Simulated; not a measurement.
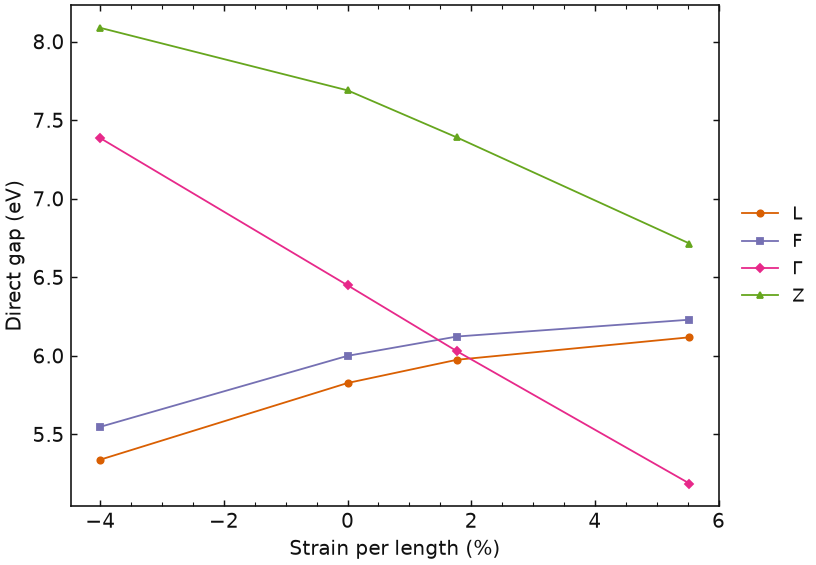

Direct gap at each named k point. The names follow the standardised cell of this lattice; in reduced coordinates of the cell that was run, L is (0.5, 0, 0), F is (0.5, 0, 0.5) and Z is (0.5, 0.5, 0.5).

System: LiLaO₂, space group R-3m (No. 166), 4 atoms in the primitive cell, relaxed with r2SCAN; unstrained, a = 3.631 Å, c = 15.116 Å (hexagonal axes). All lengths are scaled by the strain listed, and the atoms are relaxed again with r2SCAN. Points keep the names and reduced coordinates of the unstrained primitive cell. Computed with an electronic-structure code: HSE06, built-in PAW set, no spin polarisation, no spin-orbit coupling, 6×6×6 k mesh, 420 eV cutoff, fixed occupations.

Q: How does each gap move from −4 % to +5.53 %?

A: L rises by 0.78 eV, F rises by 0.68 eV, Γ falls by 2.20 eV and Z falls by 1.37 eV.

Q: How fast do these gaps move with strain?

A: Straight lines through the points have slopes of +82 at L, +72 at F, −231 at Γ and −145 at Z (meV for each 1 % of strain). The points bend away from straight lines by up to 0.10 eV, so these are means over the range.

The values:
```csv
strain,L (eV),F (eV),Γ (eV),Z (eV)
−4 %,5.34,5.55,7.39,8.09
0 %,5.83,6.00,6.45,7.69
+1.77 %,5.97,6.12,6.03,7.39
+5.53 %,6.12,6.23,5.19,6.71
```

The smallest gap over all k points computed is 4.64, 5.38, 5.63 and 5.01 eV in turn; it lies up to 0.70 eV under the lowest value plotted. The PAW data sets were made with another functional. The cell was built by a generator and needn't be a form met in nature.

Time and hardware: 4 timed runs behind this (HSE06 single point; inputs of 4 atoms) took 97 s to 2.2 min of wall time each, on 4 threads of Arm Neoverse V1 (where recorded). Some hosts were shared, and the program was a development build.
